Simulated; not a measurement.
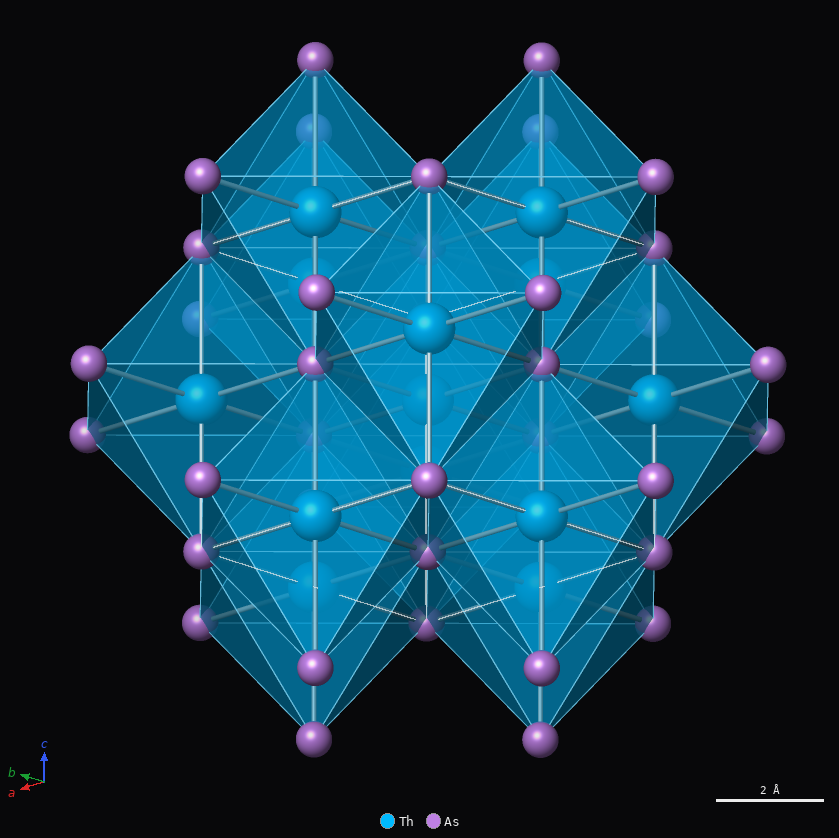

Structure drawing (polyhedral), viewed from a general direction. One conventional unit cell is framed, with atoms on its boundary repeated. Some atoms of the next cells are drawn as well.

Unit-cell dimensions: a = 6.010 Å, b = 6.010 Å, c = 6.010 Å, α = 90.00°, β = 90.00°, γ = 90.00°.

The composition is ThAs.

### To which lattice type does it belong?

Face-centred cubic.

### Determine the space group.

Fm-3m (No. 225), with Th on 4b and As on 4a.

### What structure family is shown?

Rock salt (NaCl type).

### What is the coordination of Th?

Six As in an octahedral arrangement at about 3.0 Å.

### In how many dimensions do the bonds extend?

The bonds build a three-dimensional framework.

### State the type of polyhedra and their mode of sharing.

The polyhedra are ThAs6 octahedra; they share corners and edges.

The cell started as a structure type known for this compound. The cell was then set to another volume. It went into a calculation with the program.

Run time: the PBE single point behind this (2 atoms in its input) needed 1.9 s of wall time on 2 threads (processor not recorded). The program was a development build.
